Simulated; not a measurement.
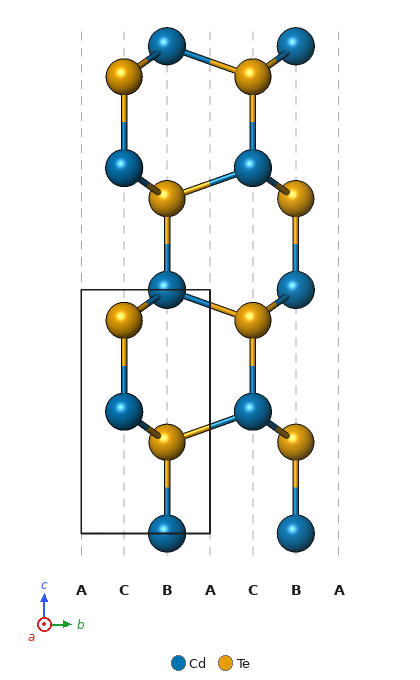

The picture looks along a close-packed row of the hexagonal mesh; c points upwards. The dashed lines mark the three columns A (0, 0), B (1/3, 2/3) and C (2/3, 1/3). The sequence starts with the first layer at or above the cell's origin.

CdTe: coordinates from a relaxation with the program, DFT, r2SCAN, plane waves, PAW; the starting structure was generated, so it need not be a known form of this composition.

Give the sequence of layers in one repeat, with element and column.

Cd(B) – Te(B) – Cd(C) – Te(C) (four layers in 7.60 Å).

How are the Te layers alone stacked?

Te layers alone: BC, the hexagonal close-packed type.

Which positions between or in the Te layers do the other atoms fill?

Cd: two tetrahedral sites (per hexagonal cell).

What short polytype symbol fits?

Polytype symbol 2H, the symbol of a tetrahedral polytype (number of double layers in the repeat and lattice).

Heights of the layers:

```csv
layer,atoms (column),height (Å),to next (Å)
1,Cd(B),0.00,2.84
2,Te(B),2.85,0.95
3,Cd(C),3.80,2.84
4,Te(C),6.64,0.95
```

Run time: the r2SCAN relaxation behind this (4 atoms in its input) needed 35 s of wall time on 2 threads (processor not recorded). Command: `dft run input.yaml --threads 2 --pin off --max-ram 2211MiB --backend cpu --events-out ev --progress --plain --runs-dir out`. The program was a development build.
